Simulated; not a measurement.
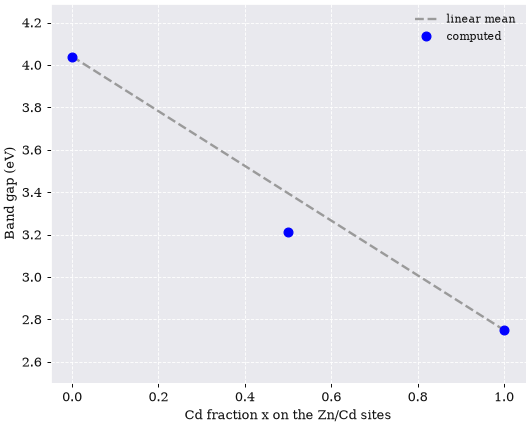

Band gap against composition for ordered alloys between ZnS (x = 0) and CdS (x = 1) on the zincblende lattice, each cell relaxed with r2SCAN. Gaps are the smallest over the k points computed, and direct or indirect in the zone of each ordered cell. Computed with an electronic-structure code: PBE0, built-in PAW set, no spin polarisation, no spin-orbit coupling.

How large is the bowing?

Answer. With b = (linear mean − gap)/[x(1 − x)], the cells give 0.7 eV for ZnCdS2 (CuAu order).

| cell | x | atoms | space group | volume (Å³/atom) | gap (eV) | kind |
| --- | --- | --- | --- | --- | --- | --- |
| ZnS | 0.00 | 2 | F-43m | 19.55 | 4.04 | direct |
| ZnCdS2 | 0.50 | 4 | P-4m2 (CuAu order) | 22.32 | 3.21 | direct |
| CdS | 1.00 | 2 | F-43m | 25.39 | 2.75 | direct |

The end compounds differ by 9.1 % in lattice parameter (cube root of the volume). Small ordered cells aren't random alloys; their gaps depend on the ordering. The k mesh is thin for exact exchange. The PAW data sets were made with another functional. ZnCdS2: the cell was built by a generator and needn't be a form met in nature. The usual form of CdS is wurtzite, though both occur.

Cost: 3 timed runs behind this (PBE0 single point; inputs of 2 to 4 atoms) took 36 to 71 s of wall time each, on 2 threads of Arm Neoverse V1 or Arm Neoverse V2 (where recorded). Launch command: `dft run input.yaml --threads 2 --pin off --max-ram 2211MiB --backend cpu --events-out ev --progress --plain --runs-dir out`. Some hosts were shared, so the times are rough. The program was a development build.
